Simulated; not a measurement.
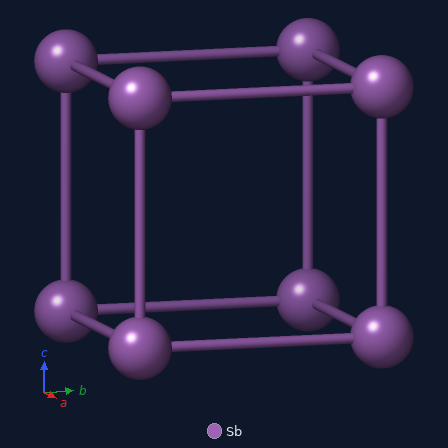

System: Sb, space group Pm-3m (No. 221). The picture shows the conventional cell.

The given structure:
```
CELL_PARAMETERS angstrom
3.03861 0.00000 0.00000
0.00000 3.03861 0.00000
0.00000 0.00000 3.03861
ATOMIC_POSITIONS crystal
Sb 0.00000 0.00000 0.00000
```

Calculation: plane-wave DFT, scalar-relativistic PAW made under PBE with cores redone for the functional, no dispersion; the given relaxed cell is scaled uniformly, energy at zero smearing counts from the unscaled cell, pressure at the given Fermi-Dirac smearing is positive in compression. Level: LDA, no spin polarisation.

```csv
setting,value
wave cutoff,420 eV
smearing width,0.1 eV
k mesh,12×12×12
```

V(given) is 28.06 Å³/atom.

What does the calculation give for the energy change per atom and pressure against V/V(given)? The V/V(given) takes the values 0.88, 0.92, 0.96, 1.00, 1.04, 1.08, 1.12.

A third-order Birch–Murnaghan fit gives V0 = 28.11 Å³/atom, B0 = 63.7 GPa and B′ = 4.8. The energy change per atom is 106 meV at V/V(given) 0.88 and 62 meV at 1.12; the lowest computed point is at V/V(given) 1.00 (0 meV). The pressure falls from 11.43 GPa at V/V(given) 0.88 to −5.46 GPa at 1.12, and changes sign near 1.00.

```tsv
V/V(given)	energy change per atom (meV)	pressure (GPa)
0.88	106	11.43
0.92	44	6.78
0.96	11	3.12
1.00	0	0.23
1.04	7	-2.09
1.08	29	-3.95
1.12	62	-5.46
```

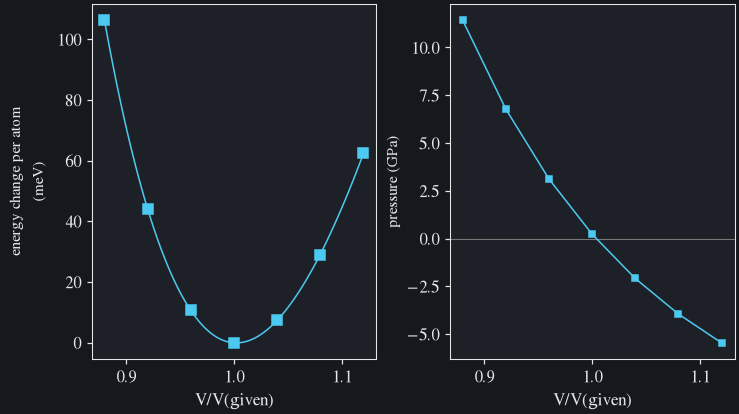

Time and hardware: 7 timed runs behind this took 0.87 to 1.4 s of wall time each (median 0.99 s), on 2 threads of Intel Xeon Platinum 8259CL (Skylake/Cascade Lake). The hosts were shared, so the times are rough. The program was a development build.
